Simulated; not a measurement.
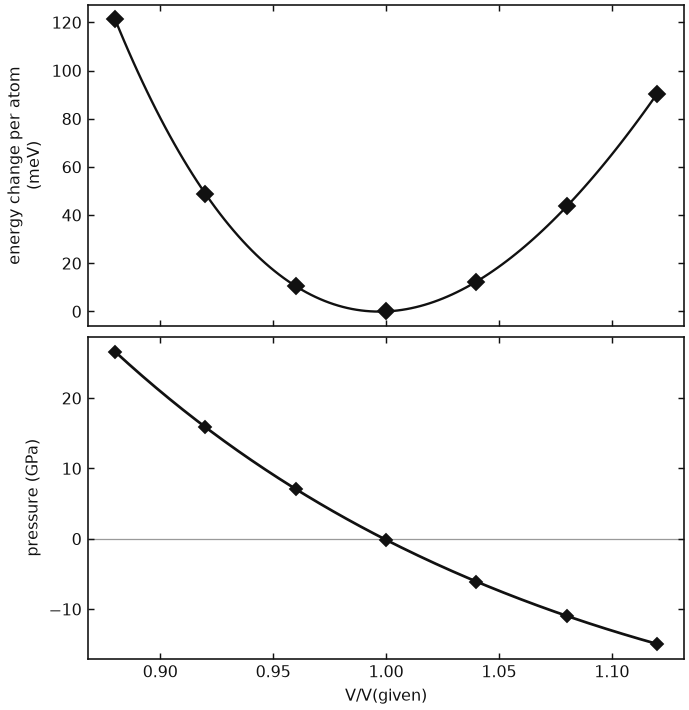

The figure shows the energy change per atom and pressure against V/V(given) for V, space group P6/mmm (No. 191).

The given structure:
```
CELL_PARAMETERS angstrom
4.48518 0.00000 0.00000
-2.24259 3.88428 0.00000
0.00000 0.00000 2.41397
ATOMIC_POSITIONS crystal
V 0.00000 0.00000 0.00000
V 0.33333 0.66667 0.50000
V 0.66667 0.33333 0.50000
```

Calculation: plane-wave DFT, scalar-relativistic PAW made under PBE with cores redone for the functional, no dispersion; the given relaxed cell is scaled uniformly, energy at zero smearing counts from the unscaled cell, pressure at the given Fermi-Dirac smearing is positive in compression. Level: RPBE, no spin polarisation.

- wave cutoff: 420 eV
- smearing width: 0.1 eV
- k mesh: 9×9×15

V(given) is 14.02 Å³/atom.

Question: Give the fitted equation-of-state parameters.

Answer: A third-order Birch–Murnaghan fit gives V0 = 13.98 Å³/atom, B0 = 165 GPa and B′ = 3.9.

Question: Read off the course of the pressure.

Answer: It falls from 26.61 GPa at V/V(given) 0.88 to −14.94 GPa at 1.12, and changes sign near 1.00.

The computed values:

```csv
V/V(given),energy change per atom (meV),pressure (GPa)
0.88,121,26.61
0.92,49,15.88
0.96,11,7.08
1.00,0,-0.14
1.04,12,-6.07
1.08,44,-10.95
1.12,90,-14.94
```

Time and hardware: 7 timed runs behind this (RPBE equation of state; inputs of 3 atoms) took 3.1 to 4.3 s of wall time each (median 3.7 s), on 2 threads (processor not recorded). The program was a development build.
